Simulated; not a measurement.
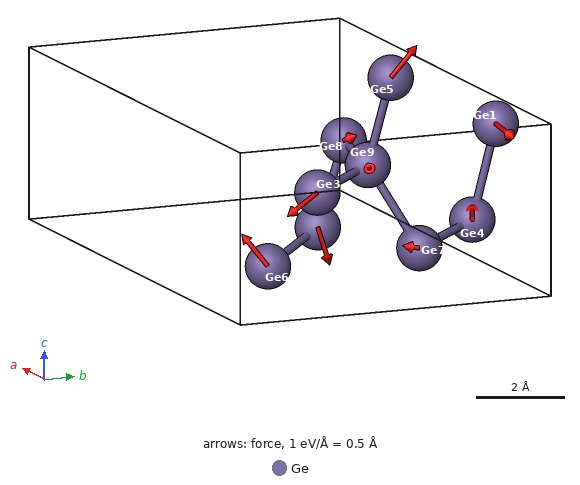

Starting geometry of solid Ge (a generated structure, set up in P3_212) (coarse preliminary run) with the computed forces as red arrows. A ball-and-stick model of the cell of the calculation, seen from a free direction.

Computed with an electronic-structure code, DFT PBE, scalar-relativistic, plane waves, PAW.

Input file:
```yaml
crystal:
  lattice:
    - [7.27260876, 0.0, 0.0]
    - [-3.63630438, 6.29826394, 0.0]
    - [0.0, 0.0, 4.40823815]
  atoms:
    - { symbol: Ge, position: [0.24612558, 0.98969764, 0.85275529] }
    - { symbol: Ge, position: [0.01030236, 0.25642794, 0.51942196] }
    - { symbol: Ge, position: [0.74357206, 0.75387442, 0.18608862] }
    - { symbol: Ge, position: [0.01030236, 0.75387442, 0.48057804] }
    - { symbol: Ge, position: [0.74357206, 0.98969764, 0.81391138] }
    - { symbol: Ge, position: [0.24612558, 0.25642794, 0.14724471] }
    - { symbol: Ge, position: [0.25207499, 0.74792501, 0.16666667] }
    - { symbol: Ge, position: [0.25207499, 0.50414997, 0.83333333] }
    - { symbol: Ge, position: [0.49585003, 0.74792501, 0.5] }
basis:
  ecutwfc: 420
kpoints:
  mp_grid: { grid: [3, 3, 4] }
hamiltonian:
  xc: pbe
scf:
  occupations: { method: gaussian, width: 0.1 }
  lower_state_search: "off"
output:
  forces: true
  stress: true
  eigenvalues: true
relax:
  adjacent_minimum: "off"
  f_tol: 0.04
  max_steps: 70
  cell: { stress_tol: 0.4 }
```

Launched with:
```bash
dft run input.yaml --threads 1 --pin off --max-ram 2560MiB --backend cpu --events-out ev --progress --plain --runs-dir out
```

Question: Is this structure relaxed? If not, where do the atoms go?

Answer: It isn't relaxed: the largest force vector, on Ge atoms, is 1.95 eV/Å. The final displacements follow the starting forces only in part (cosine between the two patterns 0.78). The largest moves relative to the cell, 0.82 Å, are those of Ge1, Ge2, Ge3, Ge4, Ge5 and Ge6. Ge2 goes roughly along [−1 0 −1]. The drawn cell changes as follows: a = b 7.273 → 6.482 Å (−10.9 %), c 4.408 → 5.069 Å (+15.0 %); the volume changes by −8.6 %. Among the contacts that change: Ge1–Ge6 3.665 → 2.730 Å, Ge1–Ge5 3.622 → 2.715 Å, Ge1–Ge8 3.721 → 2.891 Å, Ge1–Ge6 (another image) 2.334 → 2.930 Å. New near contacts form: Ge1–Ge5 (3.62 → 2.71 Å), Ge1–Ge6 (3.67 → 2.73 Å), Ge2–Ge4 (3.62 → 2.71 Å), Ge2–Ge5 (3.67 → 2.73 Å). Among the angles between lasting bonds that change: Ge5–Ge2–Ge8 108.3° → 61.3°, Ge2–Ge8–Ge6 92.4° → 138.3°, Ge6–Ge2–Ge8 98.6° → 74.6°. The space group stays P3_212 (No. 153). The energy falls by 494 meV per atom in 13 accepted moves (15 points after the start). The largest force component goes from 1.4 to 0.03 eV/Å. The pressure goes from 18.23 to 0.32 GPa. The line search rejected the trial step at point 11 of the run, counted from 0. The SCF was repeated once at an unchanged geometry on a basis and grid sized afresh for the cell, which shifted the energy by 2.4 meV per atom at most. The run took 82 s on 1 thread of AMD EPYC 9R45 96-Core Processor (Zen 5), on a shared host, peak memory 0.51 GiB.
